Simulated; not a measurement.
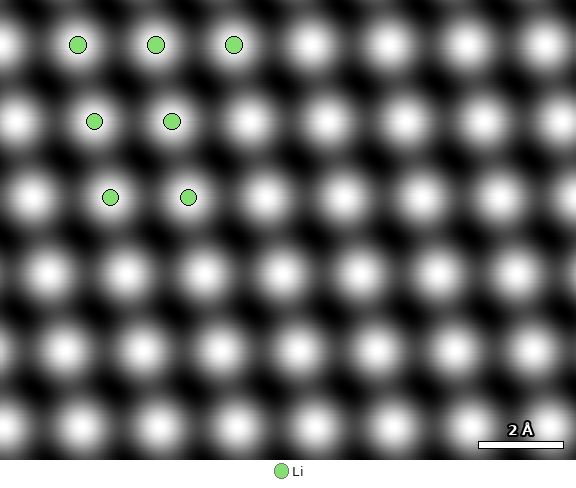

Z-contrast image of Li (P6/mmm, No. 191) along [211]. Simulated incoherent Z contrast: every atom adds Z^1.7 spread by a probe of 1.30 Å full width; channelling and multiple scattering are left out. A slight drift was added. Structure: the geometry relaxed with the program, DFT PBE, scalar-relativistic, plane waves, PAW; the starting structure was generated, so it need not be a known form of this composition.

Coloured dots in one corner mark the columns of the model.

Q: Describe what the image shows.

A: The columns repeat on a centred rectangular net of 2.40 × 2.94 Å (plane group c2mm). All columns are alike (Li). The shortest distance between visible columns is 1.90 Å in projection. Along the beam the structure repeats every 5.77 Å (by the cell; the image doesn't show it).

Time and hardware: the PBE cell relaxation behind this took 8.7 s of wall time on one thread (processor not recorded). The program was a development build.
